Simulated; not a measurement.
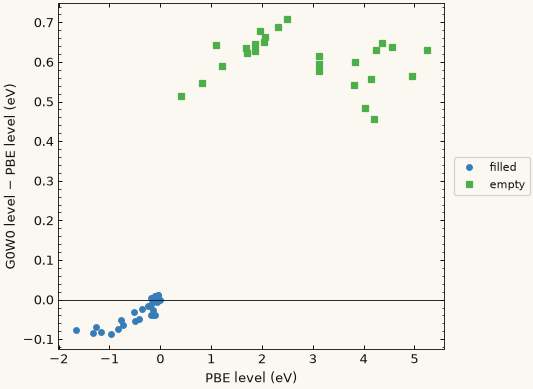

Change of each level from PBE to G0W0 against its PBE energy, both sets counted from their own valence top.

System: SnSe₂, space group R-3m (No. 166), 3 atoms in the primitive cell, relaxed with r2SCAN+rVV10; a = 3.825 Å, c = 19.005 Å (hexagonal axes). Starting point: PBE, built-in PAW set, no spin polarisation, no spin-orbit coupling, 4×4×4 k mesh, 420 eV cutoff, fixed occupations. Many-body step: G0W0 with empty bands 130, screening cutoff 80 eV and frequency treatment contour deformation.

By how much does the gap open?

Over the k points that were corrected, the smallest gap goes from 0.41 eV in PBE ((0.25, −0.50, −0.50) to F) to 0.92 eV in G0W0 ((0.25, −0.50, −0.50) to F), a change of +0.51 eV (+126 %).

What are the quasiparticle weights at the band edges?

The quasiparticle weight (renormalisation factor) lies between 0.71 and 0.78 for the top filled and first empty levels.

Is the correction a rigid shift of the empty levels?

Counted from the valence top, the lowest empty level moves by +0.51 eV at F, +0.64 eV at Γ and +0.63 eV at (0.25, −0.50, −0.50); over the 13 points that were corrected the shifts run from +0.51 to +0.71 eV: a spread of 0.20 eV on a mean of 0.63 eV, so one scissor shift describes this level only roughly.

| k point | PBE direct gap (eV) | G0W0 direct gap (eV) |
| --- | --- | --- |
| F | 0.54 | 1.09 |
| Γ | 1.24 | 1.91 |
| (0.25, −0.50, −0.50) | 1.70 | 2.33 |

The k mesh is coarse (spacing up to 0.48 Å⁻¹), so the values aren't converged. The GW screening of so narrow a gap isn't settled on this k mesh. Spin-orbit coupling is left out, which matters for Sn and Se. The usual form of SnSe2 is the layered CdI2 type. Bands, cutoffs and mesh are finite, so these values aren't at the basis limit.

Run time: the run behind this (3 atoms in its input) took 4.3 min of wall time on 2 threads (processor not recorded). Launch command: `dft run input.yaml --threads 2 --pin off --max-ram 3686MiB --backend cpu --events-out ev --progress --plain --runs-dir out`. The program was a development build.
